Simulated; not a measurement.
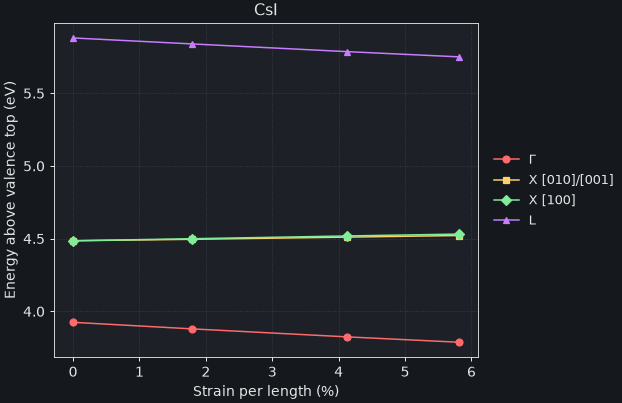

Lowest conduction level at each named k point, counted from the valence-band top at Γ. The names follow the standardised cell of this lattice; in reduced coordinates of the cell that was run, L is (0.5, 0.5, 0.5).

System: rocksalt CsI, space group Fm-3m, 2 atoms in the primitive cell, relaxed with r2SCAN; unstrained, cubic a = 7.786 Å. The cell is strained along x with the other two lengths held; symmetry fixes the atoms. Points keep the names and reduced coordinates of the unstrained primitive cell. Computed with an electronic-structure code: PBE, built-in PAW set, no spin polarisation, no spin-orbit coupling, 6×6×6 k mesh, 420 eV cutoff.

**How does each level move from 0 % to +5.81 %?**

Γ falls by 0.13 eV, X [010]/[001] stays within 0.04 eV, X [100] rises by 0.04 eV and L falls by 0.13 eV.

**Which of these conduction levels is lowest, and does that change?**

The lowest is the one at Γ, over the whole range, so among these points the gap stays direct.

**How fast do the levels move with strain?**

Straight lines through the points have slopes of −24 at Γ, +6 at X [010]/[001], +8 at X [100] and −22 at L (meV for each 1 % of strain).

The values:
| strain | Γ (eV) | X [010]/[001] (eV) | X [100] (eV) | L (eV) |
| --- | --- | --- | --- | --- |
| 0 % | 3.92 | 4.49 | 4.49 | 5.88 |
| +1.79 % | 3.88 | 4.50 | 4.50 | 5.84 |
| +4.12 % | 3.83 | 4.51 | 4.52 | 5.79 |
| +5.81 % | 3.79 | 4.52 | 4.53 | 5.75 |

The strain splits the threefold valence top at Γ, and levels count from its highest part. Spin-orbit coupling is left out, which matters for Cs and I. LDA, GGA and most meta-GGA functionals understate gaps. The usual form of CsI is CsCl-type.

Cost: 4 timed runs behind this (PBE single point; inputs of 2 atoms) took 0.74 to 3.1 s of wall time each, on 4 threads of Arm Neoverse V2 (where recorded). Launch command of the longest: `dft run input.yaml --threads 4 --pin off --max-ram 3686MiB --backend cpu --events-out ev --progress --plain --runs-dir out`. Some hosts were shared, and the program was a development build.
